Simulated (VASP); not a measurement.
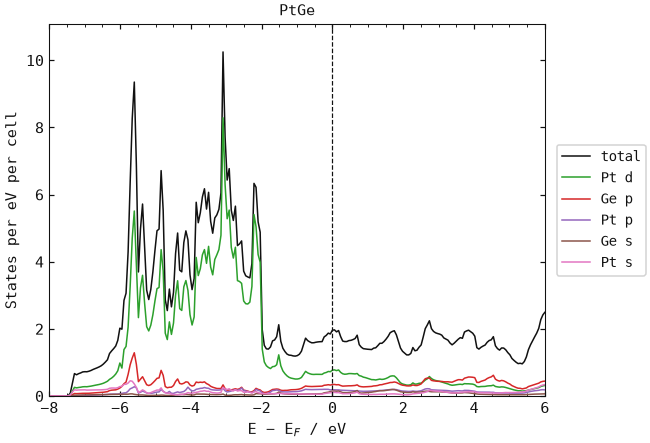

Density of states. Energies are counted from the Fermi level. The partial curves are projected inside the PAW spheres; the rest of the total lies in parts that aren't drawn and between the spheres.

Structure: NiAs-type PtGe, space group P6_3/mmc, 4 atoms in the cell; a = 3.874 Å, c = 5.426 Å (hexagonal axes).

VASP 6.6.1; PBE, VASP PAW PBE potentials, release 64 (Ge_d, Pt), no spin polarisation, no spin-orbit coupling, 10×10×6 k mesh in the self-consistent step, 520 eV cutoff, Gaussian smearing of 0.1 eV.

Q: What is the density of states at the Fermi level?

A: It is a metal. The density of states at the Fermi level is about 1.9 per eV and cell (mean within 0.25 eV), or 0.47 per atom.

Q: What carries the states at the Fermi level?

A: By projected weight, the states within 0.3 eV of the Fermi level are Pt d (49 %), Ge p (22 %) and Pt p (13 %).

The density of states was taken on a 15×15×9 mesh with the tetrahedron method. Spin-orbit coupling is left out, which matters for Pt. The cell was built by a generator and needn't be a form met in nature.

The VASP run behind this (4 atoms in its input) took 42 s of wall time on 4 MPI ranks of AMD EPYC 9R45 (Zen 5). Command: `mpirun -np 4 vasp_std > vasp.out`. The host was shared with other jobs.
